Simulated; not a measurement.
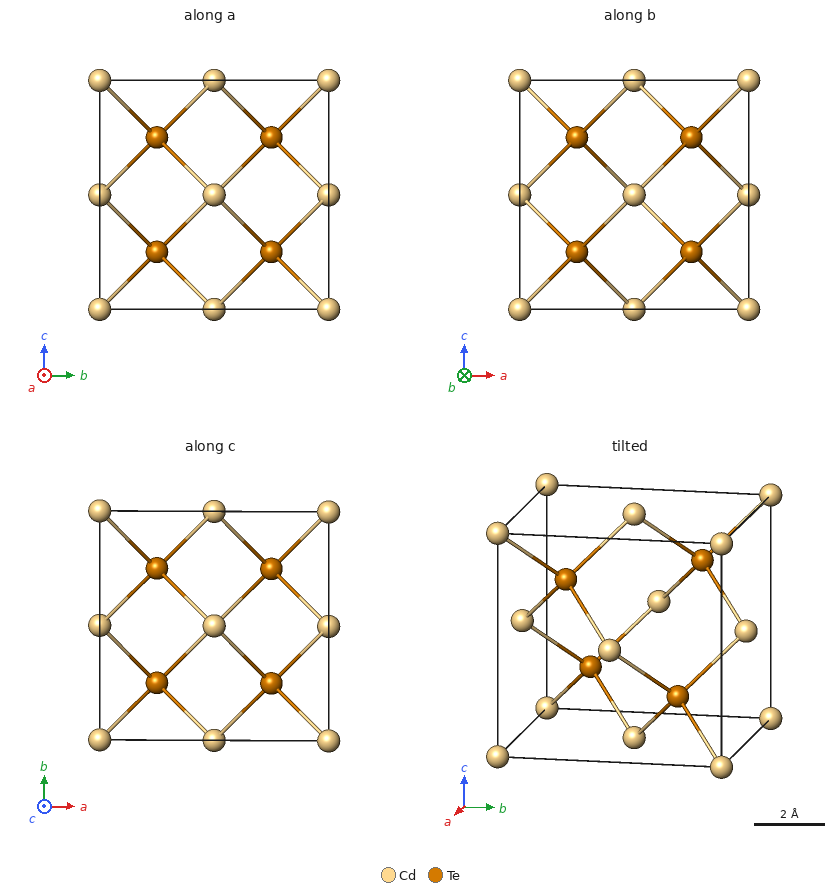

View along the a axis, along the b axis, along the c axis and slightly off an axis, drawn as a ball-and-stick model. The lines enclose the drawn cell (a repeat of the simulation cell); boundary atoms appear with their images.

Lattice parameters: a = 6.560 Å, b = 6.560 Å, c = 6.560 Å, α = 90.00°, β = 90.00°, γ = 90.28°. Put a along x and b in the xy plane.

### Give the atomic positions as a POSCAR file, with free fractional coordinates to two decimals.

```
Cd Te
1.0
     6.560    0.000    0.000
    -0.031    6.560    0.000
     0.000    0.000    6.560
Cd Te
4 4
Direct
  0.00 0.00 0.00
  0.50 0.50 0.00
  0.50 0.00 0.50
  0.00 0.50 0.50
  0.25 0.25 0.25
  0.75 0.75 0.25
  0.75 0.25 0.75
  0.25 0.75 0.75
```

The initial geometry was a structure type filled with these elements by a generator (whether the compound takes this form wasn't checked). The cell was then strained or its atoms displaced on purpose. It was the input of a calculation with the program.

The HSE06 single point behind this (2 atoms in its input) took 24 s on 4 threads (processor not recorded). The program was a development build.
